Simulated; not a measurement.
B: geometry relaxation (part 3 of 3)

B (8 atoms in the cell); DFT PBE, scalar-relativistic, plane waves, PAW; cutoff 420 eV, 8×8×8 k-mesh, Gaussian smearing of 0.2 eV. The structure was made by a generator, so it may or may not be a known phase. The run did not end well.

Geometry of the input (Å; fractional positions):
```
-2.8507  -0.0015  -2.8794
-2.9090  0.0687  2.9371
2.8459  2.8871  0.0063
B  0.7375  0.2333  0.5117
B  0.7796  0.2674  0.0276
B  0.2448  0.2514  0.4990
B  0.2461  0.2631  0.0042
B  0.7435  0.7591  -0.0079
B  0.7452  0.7364  0.4747
B  0.2414  0.7210  -0.0278
B  0.2619  0.7684  0.5185
```

**The program's output, continued**
```
relax step  14: F+E_penalty+E_count = -1244.93606859 eV  Δ(F+E_penalty+E_count) = -1.501e-1 eV  max|allowed force component| = 1.157e0 eV/Å  Δτ_max = 0.1191 Å  P = -0.654 GPa  Ω = 59.559 Å³  energy of the carried Pulay correction = -1.728e-2 eV  (6 SCF iters, dr2 threshold 8.00e-7 eV, accepted)
Crystal: 8 atoms, lattice volume = 58.310 Å³
Basis set: ecut = 420 eV, 1153 PW (Γ), exchange–correlation on 60×60×60 points (8 copies of the dense FFT grid, shifted against one another)
iter 1 solved again at ethr=1.27e-4 eV; its pass at ethr=3.10e-3 eV (dr2=3.04e-2 eV) is discarded
SCF iter   1: F=—  HF=-1245.074000 eV  |F-HF|=—  |Δ(HF+E_count)|=         —  Δρ=6.98e-3  dr2=3.22e-2  ethr=1.27e-4  ⟨swp⟩=1.3  Hψ=33387  notcnv=0
preconditioner: auto → Kerker (q_TF=auto, 2.353 Å⁻¹)  [metal: Δε(μ)=0.015 eV  Ē_g=12.073 eV  σ=0.200 eV  W_gap=0.04  n_scr=14 (ndim 8)  ℏωp=23.8 eV  f_vac=0.000  D(μ)=1.26/eV (n_scr^D=8)]
SCF iter   2: F=—  HF=-1245.068177 eV  |F-HF|=—  |Δ(HF+E_count)|=   5.82e-3  Δρ=3.82e-3  dr2=9.21e-3  ethr=1.27e-4  ⟨swp⟩=1.0  Hψ=5201  notcnv=0
SCF iter   3: F=—  HF=-1245.065953 eV  |F-HF|=—  |Δ(HF+E_count)|=   2.22e-3  Δρ=6.24e-4  dr2=3.35e-4  ethr=3.84e-5  ⟨swp⟩=2.1  Hψ=8088  notcnv=0
SCF iter   4: F=—  HF=-1245.065931 eV  |F-HF|=—  |Δ(HF+E_count)|=   2.25e-5  Δρ=1.82e-4  dr2=2.03e-5  ethr=1.40e-6  ⟨swp⟩=2.5  Hψ=8423  notcnv=0
```

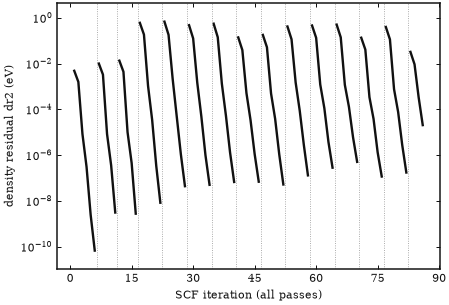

Fig. 1: Convergence of the self-consistent field: density residual dr2 against the SCF iteration. Dotted lines part the SCF passes that the log prints in full.

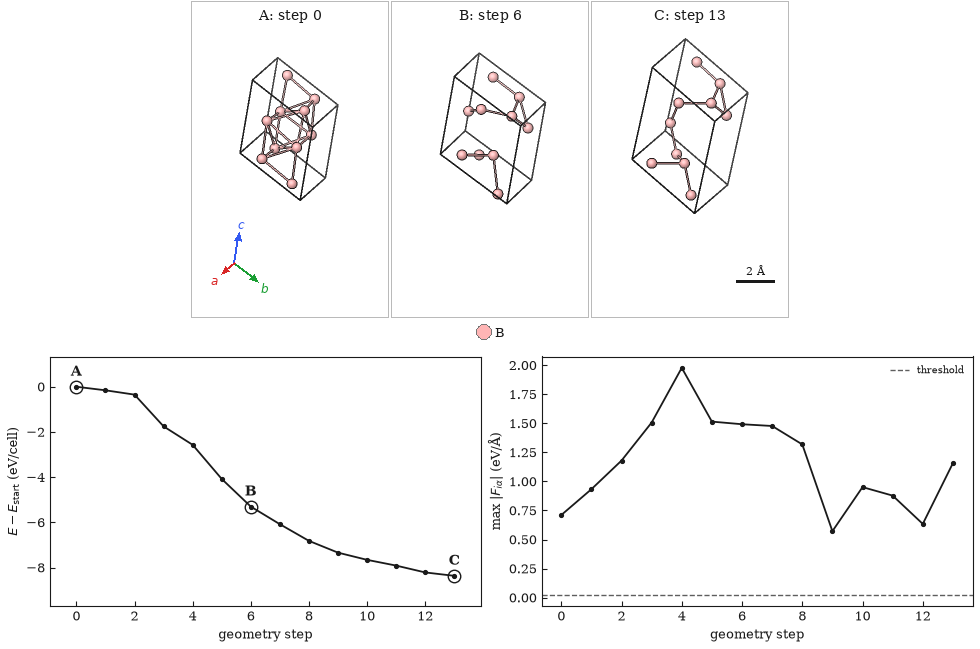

Fig. 2: Frames of the relaxation (ball-and-stick view of the cell of the calculation, seen slightly off an axis) above the curves, on which the letters mark them (the first geometry is step 0 here and step 1 in the log).

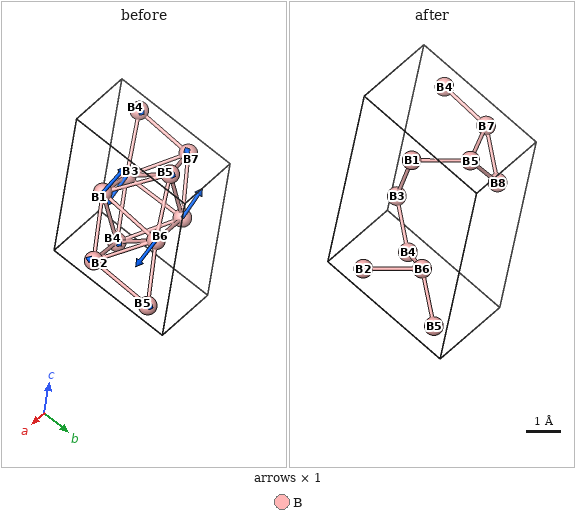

Fig. 3: Before (left) and after (right) the relaxation, at one scale (ball-and-stick view of the cell of the calculation, seen slightly off an axis). The blue arrows give the displacements (without the part carried along by the change of the cell), at true length. The run was cut off at its time limit before the relaxation converged, so the last structure is only a point on the way. After 13 geometry steps the energy has fallen by 8.365 eV per cell of the calculation. Largest force component: 0.71 eV/Å at the start, 1.2 eV/Å at the end. Pressure: −8.04 GPa at the start and −0.65 GPa at the end. The atom that moves furthest relative to the cell is B3 (1.17 Å). Cell: a 4.052 → 4.032 Å (−0.5 %), b 4.134 → 4.452 Å (+7.7 %), c 4.054 → 5.110 Å (+26.1 %), α 118.8° → 118.4°, β 119.7° → 123.8°, γ 90.6° → 94.1°. Volume +21.8 %. Among the contacts that change: B6–B8 2.052 → 3.952 Å, B1–B3 2.082 → 3.952 Å, B3–B4 2.022 → 3.622 Å, B5–B6 2.057 → 3.600 Å. Near contacts open: B3–B7 (1.97 → 3.42 Å). Among the angles that change: B6–B8–B7 62.0° → 123.1°, B1–B3–B4 63.1° → 124.1°, B5–B6–B8 63.5° → 123.2°. The space group stays P1 (No. 1). (Atoms are counted from 1 in the order of the input.)

**Trajectory as extended XYZ (Å, eV, eV/Å), 11 of the 14 frames kept, from step=1 to step=14**
```
8
Lattice="-2.8507 -0.0015 -2.8794 -2.9090 0.0687 2.9371 2.8459 2.8871 0.0063" Properties=species:S:1:pos:R:3:forces:R:3 step=1 energy=-1236.57150 pressure_GPa=-8.04
B    -1.3251    1.4921   -1.4352    0.5267   0.5194   0.5020
B    -2.9219    0.0968   -1.4593    0.0727   0.1992  -0.3112
B    -0.0087    1.4577    0.0367    0.1398  -0.6900  -0.5899
B    -1.4549    0.0299    0.0644   -0.4010   0.0879   0.1410
B    -4.3504    0.0281    0.0887   -0.6213  -0.0924   0.2961
B    -2.9155    1.4201    0.0199    0.1212  -0.6373  -0.4081
B    -2.8646   -0.0311    1.4223    0.0096  -0.0975  -0.1144
B    -1.5061    1.5495    1.5059    0.1522   0.7107   0.4845
8
Lattice="-2.8360 -0.0001 -2.8460 -2.9058 0.0814 2.9147 2.8298 2.8747 0.0062" Properties=species:S:1:pos:R:3:forces:R:3 step=2 energy=-1236.72840 pressure_GPa=-3.93
B    -1.3060    1.5040   -1.4052    0.6353   0.7503   0.5542
B    -2.9085    0.1097   -1.4472    0.0527   0.2197  -0.3784
B    -0.0071    1.4391    0.0239    0.1945  -0.8944  -0.6608
B    -1.4611    0.0373    0.0694   -0.5361   0.0845   0.1955
B    -4.3543    0.0354    0.1044   -0.7485  -0.0840   0.3405
B    -2.9075    1.4057    0.0201    0.1394  -0.8672  -0.4169
B    -2.8575   -0.0274    1.4108   -0.0209  -0.1420  -0.1810
B    -1.5056    1.5709    1.5107    0.2835   0.9331   0.5470
8
Lattice="-2.7860 0.0143 -2.7062 -2.9392 0.1628 2.8552 2.7731 2.8404 -0.0017" Properties=species:S:1:pos:R:3:forces:R:3 step=4 energy=-1238.32412 pressure_GPa=17.90
B    -1.1775    1.6694   -1.2362    0.0936   1.5070   0.0143
B    -2.8768    0.2094   -1.4243   -0.2534   0.2984  -0.4354
B     0.0264    1.2809   -0.0826    1.0577  -1.1922  -0.6337
B    -1.5647    0.0897    0.1268   -0.6816  -0.6441   0.1973
B    -4.4929    0.0882    0.2273   -0.7322  -0.2438  -0.2167
B    -2.8978    1.2718    0.0186    0.1093  -1.0279   0.0977
B    -2.8684   -0.0185    1.3608    0.0279  -0.0288   0.1662
B    -1.5032    1.7979    1.6021    0.3786   1.3315   0.8104
8
Lattice="-2.7885 0.0145 -2.6685 -3.0238 0.2146 2.8981 2.7902 2.8800 -0.0167" Properties=species:S:1:pos:R:3:forces:R:3 step=5 energy=-1239.14108 pressure_GPa=25.49
B    -1.0992    1.8563   -1.1502   -1.1699   1.0984   0.1448
B    -2.9039    0.2803   -1.4471   -0.1217   0.5760  -0.1996
B     0.0860    1.1608   -0.1798    0.4983   0.4711  -1.1116
B    -1.6854    0.1090    0.1860    1.2459  -1.9777  -0.1212
B    -4.6867    0.1081    0.3342    1.1506  -1.4819  -1.1962
B    -2.9302    1.1590    0.0295   -1.3301   0.7282   0.0749
B    -2.9279   -0.0242    1.3768    0.5796   0.5188   1.0136
B    -1.5213    2.0270    1.7354   -0.8527   0.0670   1.3952
8
Lattice="-2.7815 -0.0473 -2.6929 -3.1142 0.1994 3.0208 2.8712 3.0126 -0.0417" Properties=species:S:1:pos:R:3:forces:R:3 step=6 energy=-1240.65020 pressure_GPa=13.64
B    -1.0679    2.0773   -1.0498   -1.1676   1.3466   1.0123
B    -2.9167    0.3083   -1.5256    0.2633   0.5206  -0.3415
B     0.1770    1.1181   -0.3327   -0.2261   0.5076  -0.6122
B    -1.7436    0.0100    0.2638    1.1637  -1.5149   0.1173
B    -4.7659   -0.0700    0.4185    1.1974  -0.9297  -0.6529
B    -2.9983    1.0569    0.0523   -1.4538  -0.0273  -1.0272
B    -2.9919   -0.0472    1.4801    0.8329   0.4660   0.4246
B    -1.5330    2.1800    1.9218   -0.6098  -0.3690   1.0797
8
Lattice="-2.7356 -0.1403 -2.7108 -3.1795 0.2147 3.1524 2.9212 3.1509 -0.0434" Properties=species:S:1:pos:R:3:forces:R:3 step=7 energy=-1241.87339 pressure_GPa=3.10
B    -1.0604    2.2835   -0.9007    0.2244   0.2011   0.2541
B    -2.8768    0.3020   -1.5786    0.3266  -0.1335  -0.1089
B     0.2384    1.1141   -0.4388   -0.8838   0.6175   0.3520
B    -1.7525   -0.1006    0.3318    0.3581  -0.5498   0.3868
B    -4.7569   -0.2312    0.5055    0.5585   0.5850   0.8094
B    -3.0481    0.9651    0.0555   -1.3349  -0.9252  -1.4924
B    -3.0153   -0.0400    1.5892    0.7374   0.4102  -0.3311
B    -1.5463    2.3066    2.1159    0.0138  -0.2052   0.1302
8
Lattice="-2.6770 -0.3975 -2.6764 -3.2254 0.2530 3.2282 3.0288 3.4304 0.0498" Properties=species:S:1:pos:R:3:forces:R:3 step=9 energy=-1243.38960 pressure_GPa=-2.34
B    -0.9558    2.3847   -0.6956    0.3937  -0.1306  -0.3672
B    -2.8154    0.0761   -1.5580    0.6296  -0.5185   0.2365
B     0.2471    1.1737   -0.4301   -0.4014  -0.2938   0.0945
B    -1.7411   -0.2249    0.3601   -0.0748   0.1753   0.3174
B    -4.6420   -0.3345    0.6396   -0.0142   1.3186   0.5374
B    -3.1747    0.7167    0.0146   -0.9015  -0.9326  -0.0123
B    -2.9825   -0.0040    1.6666    0.1395   0.4190  -0.3848
B    -1.4878    2.4949    2.3095    0.2292  -0.0375  -0.4214
8
Lattice="-2.6502 -0.5086 -2.6916 -3.1431 0.2126 3.1918 3.0535 3.6075 0.1102" Properties=species:S:1:pos:R:3:forces:R:3 step=10 energy=-1243.91041 pressure_GPa=1.51
B    -0.8847    2.4101   -0.6733    0.2452   0.1837  -0.2103
B    -2.7226   -0.0990   -1.5329    0.5303  -0.5720   0.2177
B     0.1491    1.1074   -0.4194   -0.5301  -0.2970  -0.0016
B    -1.6586   -0.2193    0.3365   -0.0110   0.3139   0.0407
B    -4.4960   -0.3680    0.6299   -0.0137   0.1487   0.2549
B    -3.1802    0.6197   -0.0296   -0.2673  -0.2375   0.1797
B    -2.9114   -0.0086    1.5970   -0.0156   0.3362  -0.2631
B    -1.3616    2.5887    2.3132    0.0622   0.1241  -0.2179
8
Lattice="-2.6299 -0.5912 -2.7429 -3.0499 0.1527 3.1744 3.0715 3.7888 0.1553" Properties=species:S:1:pos:R:3:forces:R:3 step=11 energy=-1244.22893 pressure_GPa=3.45
B    -0.8116    2.4668   -0.6894    0.2085  -0.1101  -0.0529
B    -2.6205   -0.2808   -1.5186   -0.5453   0.1915  -0.3663
B     0.0019    0.9974   -0.4150   -0.9512   0.0611   0.8235
B    -1.5595   -0.1717    0.3124    0.0182   0.0960  -0.1519
B    -4.3621   -0.4246    0.6100    0.2261  -0.5913  -0.0224
B    -3.1574    0.5578   -0.0802    0.2064   0.7209  -0.1508
B    -2.8407   -0.0080    1.5114   -0.0193  -0.1061  -0.2638
B    -1.2265    2.6866    2.3057    0.8566  -0.2616   0.1846
8
Lattice="-2.6410 -0.6355 -2.8449 -3.0462 -0.0964 3.2647 3.2225 3.8903 0.0613" Properties=species:S:1:pos:R:3:forces:R:3 step=13 energy=-1244.78595 pressure_GPa=0.27
B    -0.6780    2.3944   -0.8470   -0.0558   0.1734   0.0161
B    -2.6444   -0.4352   -1.5788   -0.6345  -0.0161  -0.3829
B    -0.2050    0.8504   -0.3260   -0.1520  -0.1779   0.1890
B    -1.5160   -0.2183    0.3472    0.3278   0.0049   0.2600
B    -4.3337   -0.6208    0.6087    0.1809  -0.0020  -0.1242
B    -3.1182    0.4521   -0.1055    0.1704  -0.3053   0.1689
B    -2.8582   -0.1721    1.4731   -0.2400  -0.1589  -0.0157
B    -0.9504    2.6024    2.2300    0.4031   0.4819  -0.1111
8
Lattice="-2.6956 -0.6315 -2.9311 -3.0151 -0.2422 3.2668 3.3050 3.8973 0.0297" Properties=species:S:1:pos:R:3:forces:R:3 step=14 energy=-1244.93607 pressure_GPa=-0.65
B    -0.6340    2.3563   -0.9515   -0.1923  -0.3539   0.5170
B    -2.7314   -0.4872   -1.6815    0.4921   0.0445   0.3077
B    -0.2941    0.7687   -0.2889    0.5291   0.6455  -1.1574
B    -1.4860   -0.2705    0.3773   -0.1499  -0.2976   0.0718
B    -4.3228   -0.7071    0.5392   -0.4574  -0.1114   0.0151
B    -3.1097    0.3522   -0.1598    0.1033   0.2275  -0.3309
B    -2.8755   -0.2785    1.4274   -0.0254   0.1845  -0.0288
B    -0.7791    2.5658    2.1399   -0.2995  -0.3391   0.6055
```

**Outcome**

- outcome: stopped at the time limit
- space group (tolerance 0.01 Å): P1 (1)
- final cell: a = 4.032 Å, b = 4.452 Å, c = 5.110 Å, α = 118.37°, β = 123.79°, γ = 94.14°
- wall time: 8.9 min
- peak memory: 0.57 GiB

**What went wrong**

The run was cut off by its time limit, so the output is incomplete.

Hardware used: one thread of Intel Xeon at 2.7 GHz. The host was shared, and the program was a development build.
